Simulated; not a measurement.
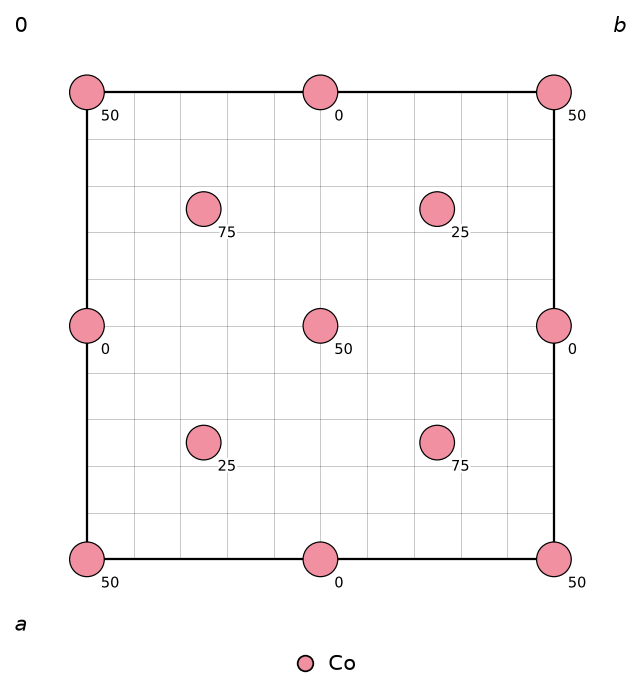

Plan of a unit cell projected along c (a down the page, b across); the numbers are heights in hundredths of c, and atoms on the cell's edges are repeated. The grid marks tenths of a and b. Source: the geometry relaxed with the program, DFT, revPBE, plane waves (420 eV) with PAW, scalar-relativistic; the starting structure was generated, so it need not be a known form of this composition. Symmetry computed with spglib at a tolerance of 0.002 Å; standard conventional cell.

a = 5.121 Å, b = 5.121 Å, c = 5.121 Å, α = 90.00°, β = 90.00°, γ = 90.00°.

Q: What does the cell contain?

A: 8 Co: Co, Z = 8.

Q: Give the fractional coordinates of all atoms, to two places.

A:
```
atom     x     y     z
  Co  0.75  0.75  0.75
  Co  0.00  0.50  0.00
  Co  0.75  0.25  0.25
  Co  0.00  0.00  0.50
  Co  0.25  0.75  0.25
  Co  0.50  0.50  0.50
  Co  0.25  0.25  0.75
  Co  0.50  0.00  0.00
```

Run time: the revPBE relaxation behind this (2 atoms in its input) took 18 s of wall time on 2 threads (processor not recorded). The program was a development build.
